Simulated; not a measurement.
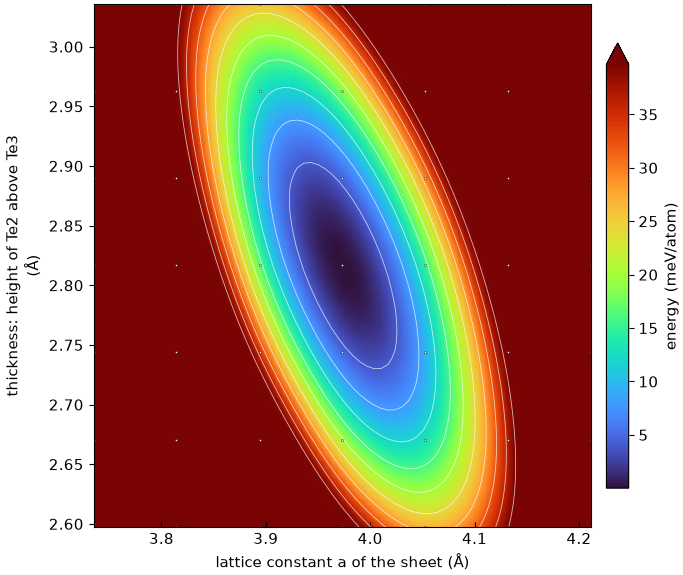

A two-dimensional sheet of Te₂Pt of the 1T type (3 atoms in the cell). The lattice constant and the thickness of a sheet are varied, nothing relaxed. Coordinates scanned: (1) lattice constant a of the sheet (both vectors scaled alike); (2) thickness: height of Te2 above Te3, all heights scaled alike. Grid: 7 × 7 points. Points are written as (first, second). Energies: meV/atom, counted from the lowest grid point. Level of theory: DFT PBE+D3(BJ), scalar-relativistic, plane waves, PAW. Settings: cutoff 420 eV, k-mesh 9×9×1, gaussian smearing 0.02 eV, no spin polarisation.

Drawn: a smooth colour map with a few white contour lines, dots at the grid points, one colour for all values above the top of the scale. Between grid points the surface is interpolated.

**Where is the minimum, and how stiff is the well along each coordinate?**

The interpolated minimum is at the first coordinate ≈ 3.973 Å, the second coordinate ≈ 2.817 Å. The curvatures there are about 15 eV/Å² and 5.5 eV/Å², with a cross term of about 5.8 eV/Å² (per cell of 3 atoms). Round the minimum the valley is strongly tilted: raising the first coordinate shifts the best value of the second coordinate downwards (coupling k₁₂/√(k₁₁k₂₂) about 0.6).

Cost: the run behind this (3 atoms in its input) needed 7.7 min on one thread of Arm Neoverse V2. The command was `dft run input.yaml --threads 1 --pin off --max-ram 3072MiB --backend cpu --events-out ev --progress --plain --runs-dir out`. The host was shared with other jobs. The program was a development build.
